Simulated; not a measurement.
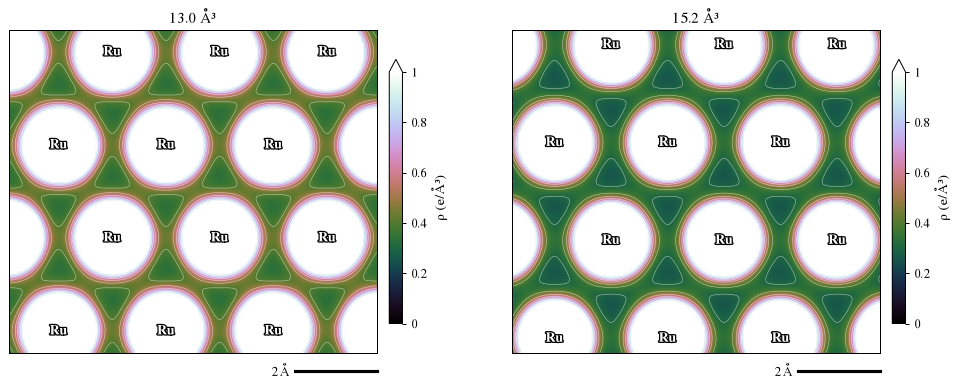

Ru. The valence pseudo-density of cells scaled evenly to different volumes (given per atom above each panel), on the (111) plane of each (indices in the axes of the cell below), at one length scale and on one colour scale.

A generated structure, not necessarily the stable one; the program warned that a starting moment wasn't kept; spin-polarised, but the moments vanished.

Theory: DFT, r2SCAN, plane waves (500 eV) with PAW, scalar-relativistic.

The density is the valence pseudo-density of a PAW calculation; it isn't the true density close to the nuclei.

The largest cell:

```xyz
1
Lattice="0.0000 1.9657 1.9657 1.9657 0.0000 1.9657 1.9657 1.9657 0.0000" Properties=species:S:1:pos:R:3 pbc="T T T"
Ru    0.0000    0.0000    0.0000
```

| volume (Å³/atom) | Ru–Ru contact in the plane (Å) | ρ at its midpoint (e/Å³) | pressure (GPa) | 
| --- | --- | --- | --- |
| 13.02 | 2.641 | 0.427 | 14.8 | 
| 14.65 | 2.746 | ? | ? | 
| 15.19 | 2.780 | 0.337 | −28.6 | 

What values belong in the row with question marks?

Over the known rows ln ρ falls by 1.70 per Å of Ru–Ru distance (the line through the two), which gives 0.357 e/Å³ at 2.746 Å; the calculation gives 0.358 e/Å³. For the pressure, a straight line in volume between the neighbouring rows gives −17.8 GPa; the calculation gives −21.3, lower because pressure rises ever faster on compression.

Run times: 3 timed runs behind this (r2SCAN equation of state) needed 6.3 to 10 s of wall time each, on 2 threads of Intel Xeon 6975P-C (Granite Rapids). Launch command: `dft run input.yaml --threads 2 --pin off --max-ram 6144MiB --backend cpu --events-out ev --progress --plain --runs-dir out`. The hosts were shared, so the times are rough. The program was a development build.
